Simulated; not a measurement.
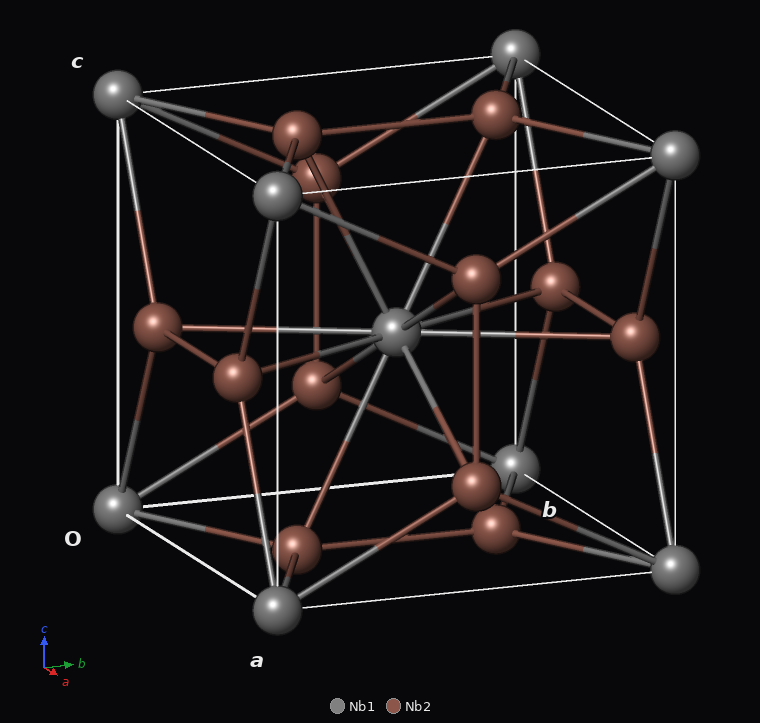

Crystal: Nb, the input geometry of an electronic-structure calculation (not necessarily at equilibrium); the starting structure was generated, so it need not be a known form of this composition. One unit cell; atoms that symmetry makes equivalent share a colour (atoms on faces, edges and corners are repeated). All values are computed from the atomic coordinates in the standard setting (tolerance 0.002 Å).

a = 5.364 Å, b = 5.364 Å, c = 5.364 Å, α = 90.00°, β = 90.00°, γ = 90.00°; space group Pm-3n (No. 223).

One atom of each site: Nb1 (0, 0, 0); Nb2 (1/4, 0, 1/2).

Q: Give the multiplicity, Wyckoff letter and site symmetry of each site.

A:
| site | Wyckoff | symmetry |
| --- | --- | --- |
| Nb1 | 2a | m-3. |
| Nb2 | 6c | -4m.2 |

Q: How many free positional parameters does the structure have?

A: 0: Nb1 0, Nb2 0.

The calculation behind this (8 atoms in its input) took 2.6 s of wall time on 4 threads of Arm Neoverse V1, with a peak memory of 0.56 GiB. The host was shared, so the time is rough. The program was a development build.
